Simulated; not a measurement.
System: Lu, space group Fm-3m (No. 225).

The given structure:
```
Lu
1.0
     0.00000    2.44403    2.44403
     2.44403    0.00000    2.44403
     2.44403    2.44403    0.00000
Lu
1
Direct
  0.00000 0.00000 0.00000
```

One of the inputs:
```
crystal:
  lattice:
    - [0.0, 2.4109976002, 2.4109976002]
    - [2.4109976002, 0.0, 2.4109976002]
    - [2.4109976002, 2.4109976002, 0.0]
  atoms:
    - { symbol: Lu, position: [0.0, 0.0, 0.0] }
hamiltonian:
  xc: r2scan
  pseudopotentials:
    kind: paw
    paw:
      Lu: "pseudopotentials/Lu.paw"
basis:
  ecutwfc: 500
  fft_grid_basis: typed
kpoints:
  mp_grid: { grid: [13, 13, 13], shift: [0, 0, 0] }
magnetization:
  spin_polarized: false
scf:
  occupations: { method: fermi_dirac, width: 0.1 }
  lower_state_search: "off"
output:
  stress: true
```

Launched with:
```bash
dft run input.yaml --threads 1 --pin off --max-ram 3584MiB --backend cpu --events-out ev --progress --plain --runs-dir out
```

Method: plane-wave DFT, scalar-relativistic PAW made under PBE with cores redone for the functional, no dispersion; the given relaxed cell is scaled uniformly, energy at zero smearing counts from the unscaled cell, pressure at the given Fermi-Dirac smearing is positive in compression. Level: r2SCAN, no spin polarisation.

```csv
setting,value
wave cutoff,500 eV
smearing width,0.1 eV
k mesh,13×13×13
```

V(given) is 29.20 Å³/atom; the printed pressures vanish at a volume slightly off the minimum of the energy fit, as a finite basis (Pulay stress) and smearing make them.

Describe the result: the energy change per atom and pressure against V/V(given). The V/V(given) takes the values 0.88, 0.92, 0.96, 1.00, 1.04, 1.08, 1.12.

A third-order Birch–Murnaghan fit gives V0 = 29.06 Å³/atom, B0 = 40.8 GPa. The energy change per atom is 57.52 meV at V/V(given) 0.88 and 49.72 meV at 1.12; the lowest computed point is at V/V(given) 1.00 (0.00 meV), and no other minimum shows. The pressure falls from 6.30 GPa at V/V(given) 0.88 to −4.10 GPa at 1.12, and changes sign near 1.00.

| V/V(given) | energy change per atom (meV) | pressure (GPa) |
| --- | --- | --- |
| 0.88 | 57.52 | 6.30 |
| 0.92 | 22.92 | 3.81 |
| 0.96 | 4.68 | 1.74 |
| 1.00 | 0.00 | −0.03 |
| 1.04 | 6.83 | −1.56 |
| 1.08 | 23.75 | −2.91 |
| 1.12 | 49.72 | −4.10 |

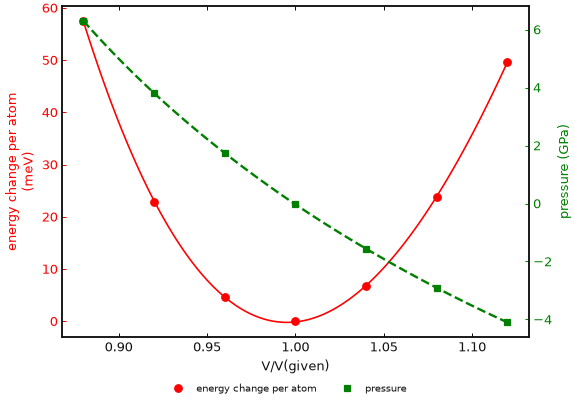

Run times: 7 timed runs behind this (r2SCAN equation of state) took 7.9 to 14 s of wall time each (median 10 s), on one thread of Intel Xeon Platinum 8259CL (Skylake/Cascade Lake). The hosts were shared with other jobs. The program was a development build.
